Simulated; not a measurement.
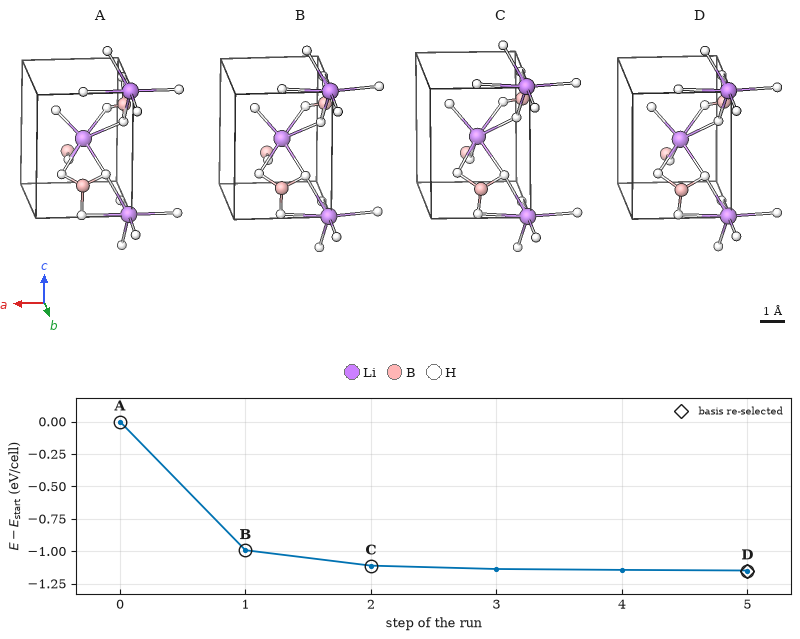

Frames of a relaxation of solid LiBH₄ (a generated structure, set up in P1) (coarse preliminary run), marked on the history of the run. Style: ball-and-stick. Shown: the cell of the calculation, from a free direction.

Level of theory: DFT PBE, scalar-relativistic, plane waves, PAW. (plane-wave cutoff 420 eV; k-point mesh 4 × 4 × 2; occupations gaussian; smearing width 0.1 eV; no spin polarisation; cell and atoms relaxed; force threshold 0.025 eV/Å; at most 60 steps)

What happens along the run?

After 4 accepted moves (5 points after the start) the energy has fallen by 1.149 eV per cell of the calculation. The largest force component goes from 4.8 to 0.013 eV/Å. The pressure goes from 3.61 to −0.02 GPa. At 1 point the geometry stayed and the basis and grid were re-selected for the new cell (energy shift of 4.6 meV per cell of the calculation at most each time). The largest moves relative to the cell, 0.18 Å, are those of B and H atoms. By element the largest moves are H 0.18 Å, B 0.18 Å, Li 0.08 Å. Cell: a 4.127 → 4.261 Å (+3.2 %), b 4.303 → 4.249 Å (−1.3 %), c 5.774 → 5.819 Å (+0.8 %), α 85.5° → 87.6°, β 88.1° → 87.3°, γ 89.5° → 89.3°. Volume +2.9 %. Near-neighbour distances that change, for instance: B–H 1.444 → 1.227 Å, H–Li 1.697 → 1.866 Å, B–H 1.069 → 1.226 Å, H–Li 1.842 → 1.984 Å. Among the angles between lasting bonds that change: H–B–H 98.0° → 109.4°, H–B–H 120.4° → 110.0°, H–Li–H 102.9° → 110.0°. The space group stays P1 (No. 1). From step 0 to 1: an H atom moves most (0.10 Å), volume +1.4 %, energy −0.992 eV per cell of the calculation. From step 1 to 2: an H atom moves most (0.17 Å), volume +6.8 %, energy −0.119 eV per cell of the calculation. From step 2 to 5: a Li atom moves most (0.07 Å), volume −5.0 %, energy −37.5 meV per cell of the calculation.

Run time: the PBE cell relaxation behind this (12 atoms in its input) took 7.4 s of wall time on 4 threads of Arm Neoverse V1, with a peak memory of 0.38 GiB. Command: `dft run input.yaml --threads 4 --pin off --max-ram 8192MiB --backend cpu --events-out ev --progress --plain --runs-dir out`. The host was shared, and the program was a development build.
